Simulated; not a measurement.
**InPb26Se27 (cell charge +1, with a compensating background) (cell with a defect): density, localisation and related maps**

The calculation's input:

```
crystal:
  lattice:
    - [0.0, 9.18195, 9.18195]
    - [9.18195, 0.0, 9.18195]
    - [9.18195, 9.18195, 0.0]
  atoms:
    - { symbol: In, position: [0.0, 0.0, 0.0] }
    - { symbol: Pb, position: [0.0, 0.0, 0.3336613909] }
    - { symbol: Pb, position: [0.0, 0.0, 0.6663386091] }
    - { symbol: Pb, position: [0.0, 0.3336613909, 0.0] }
    - { symbol: Pb, position: [0.0009874239, 0.333004192, 0.333004192] }
    - { symbol: Pb, position: [0.0, 0.3336613909, 0.6663386091] }
    - { symbol: Pb, position: [0.0, 0.6663386091, 0.0] }
    - { symbol: Pb, position: [0.0, 0.6663386091, 0.3336613909] }
    - { symbol: Pb, position: [-0.0009874239, 0.666995808, 0.666995808] }
    - { symbol: Pb, position: [0.3336613909, 0.0, 0.0] }
    - { symbol: Pb, position: [0.333004192, 0.0009874239, 0.333004192] }
    - { symbol: Pb, position: [0.3336613909, 0.0, 0.6663386091] }
    - { symbol: Pb, position: [0.333004192, 0.333004192, 0.0009874239] }
    - { symbol: Pb, position: [0.333004192, 0.333004192, 0.333004192] }
    - { symbol: Pb, position: [0.3318859396, 0.3318859396, 0.6681140604] }
    - { symbol: Pb, position: [0.3336613909, 0.6663386091, 0.0] }
    - { symbol: Pb, position: [0.3318859396, 0.6681140604, 0.3318859396] }
    - { symbol: Pb, position: [0.3318859396, 0.6681140604, 0.6681140604] }
    - { symbol: Pb, position: [0.6663386091, 0.0, 0.0] }
    - { symbol: Pb, position: [0.6663386091, 0.0, 0.3336613909] }
    - { symbol: Pb, position: [0.666995808, -0.0009874239, 0.666995808] }
    - { symbol: Pb, position: [0.6663386091, 0.3336613909, 0.0] }
    - { symbol: Pb, position: [0.6681140604, 0.3318859396, 0.3318859396] }
    - { symbol: Pb, position: [0.6681140604, 0.3318859396, 0.6681140604] }
    - { symbol: Pb, position: [0.666995808, 0.666995808, -0.0009874239] }
    - { symbol: Pb, position: [0.6681140604, 0.6681140604, 0.3318859396] }
    - { symbol: Pb, position: [0.666995808, 0.666995808, 0.666995808] }
    - { symbol: Se, position: [0.1663443582, 0.1663443582, 0.1663443582] }
    - { symbol: Se, position: [0.1663443582, 0.1663443582, 0.5009669254] }
    - { symbol: Se, position: [0.1557903583, 0.1557903583, 0.8442096417] }
    - { symbol: Se, position: [0.1663443582, 0.5009669254, 0.1663443582] }
    - { symbol: Se, position: [0.1684286549, 0.5, 0.5] }
    - { symbol: Se, position: [0.1684286549, 0.5, 0.8315713451] }
    - { symbol: Se, position: [0.1557903583, 0.8442096417, 0.1557903583] }
    - { symbol: Se, position: [0.1684286549, 0.8315713451, 0.5] }
    - { symbol: Se, position: [0.1557903583, 0.8442096417, 0.8442096417] }
    - { symbol: Se, position: [0.5009669254, 0.1663443582, 0.1663443582] }
    - { symbol: Se, position: [0.5, 0.1684286549, 0.5] }
    - { symbol: Se, position: [0.5, 0.1684286549, 0.8315713451] }
    - { symbol: Se, position: [0.5, 0.5, 0.1684286549] }
    - { symbol: Se, position: [0.5, 0.5, 0.5] }
    - { symbol: Se, position: [0.5, 0.5, 0.8315713451] }
    - { symbol: Se, position: [0.5, 0.8315713451, 0.1684286549] }
    - { symbol: Se, position: [0.5, 0.8315713451, 0.5] }
    - { symbol: Se, position: [0.4990330746, 0.8336556418, 0.8336556418] }
    - { symbol: Se, position: [0.8442096417, 0.1557903583, 0.1557903583] }
    - { symbol: Se, position: [0.8315713451, 0.1684286549, 0.5] }
    - { symbol: Se, position: [0.8442096417, 0.1557903583, 0.8442096417] }
    - { symbol: Se, position: [0.8315713451, 0.5, 0.1684286549] }
    - { symbol: Se, position: [0.8315713451, 0.5, 0.5] }
    - { symbol: Se, position: [0.8336556418, 0.4990330746, 0.8336556418] }
    - { symbol: Se, position: [0.8442096417, 0.8442096417, 0.1557903583] }
    - { symbol: Se, position: [0.8336556418, 0.8336556418, 0.4990330746] }
    - { symbol: Se, position: [0.8336556418, 0.8336556418, 0.8336556418] }
total_charge: 1
kpoints:
  mp_grid: { grid: [2, 2, 2] }
scf:
  occupations: { method: fermi_dirac, width: 0.01 }
hamiltonian:
  xc: r2scan
  pseudopotentials: { kind: paw }
output:
  forces: true
  stress: true
  populations: true
  efg: { quadrupole_moments_barn: { In: 0.772 }, contact_densities: true }
  write_density: true
  write_potential: true
  elf: true
  volumetric_format: npy
```

Launched as:

```sh
dft run input.yaml --threads 4 --pin off --max-ram 10240MiB --backend cpu --events-out ev --progress --plain --runs-dir out
```

Method: DFT, r2SCAN, plane-wave PAW, default files, scalar-relativistic.

Core electrons are frozen (PAW), and the valence fields are smoothed inside the atomic spheres.

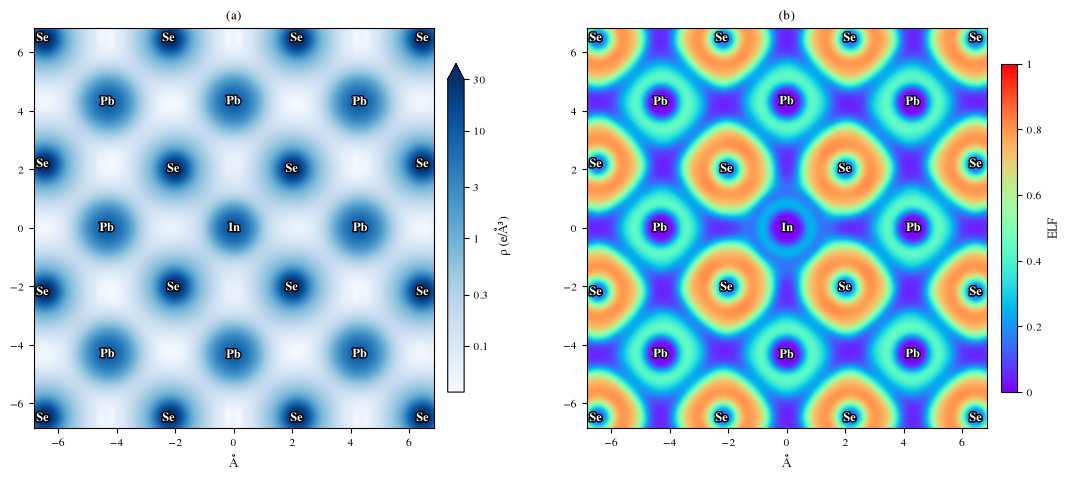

Figure 1. (a) valence pseudo-density; (b) electron localisation function on the (101) plane of the calculation cell.

Question: Read the bonding off the picture.

Answer:
- The section cuts through In, Pb and Se sites.
- In–Se (2.86 Å): ρ is about 0.28 e/Å³ halfway; the ELF is about 0.50 at the midpoint and 0.15 at its lowest between the atoms.
- Pb–Se (3.04 Å): ρ at the midpoint is about 0.22 e/Å³; the ELF is about 0.30 at the midpoint.
- Pb–Se (3.09 Å): the density is about 0.2 e/Å³ at the midpoint; the ELF is about 0.30 at the midpoint.
- Pb–Se (3.23 Å): ρ is about 0.15 e/Å³ halfway; the ELF is about 0.20 at the midpoint.
- Between the atoms the lowest density in this plane is 0.04 e/Å³.

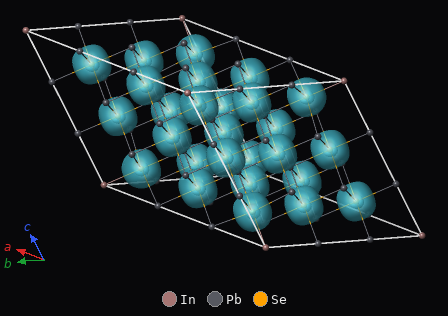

Figure 2. Isosurface of the electron localisation function at 0.6 (cyan), seen at an oblique angle. Core shells and regions of very low density are left out. Sticks mark near contacts.

Question: Where are the electrons localised?

Answer: The surface consists of 27 regions wrapped around Se (the valence shell of each), counted in one cell of 54 atoms. Regions shared between cells count once.

Question: Does the calculation make it a metal, or give it a gap?

Answer: It is gapped, with a Kohn–Sham gap of 0.44 eV on the k-point mesh (the band edges may lie off the mesh, which would make the gap smaller).

Run time: the run behind this (54 atoms in its input) took 3.6 min on 4 threads of Arm Neoverse V1, with a peak memory of 7.8 GiB. The host was shared with other jobs. The program was a development build.
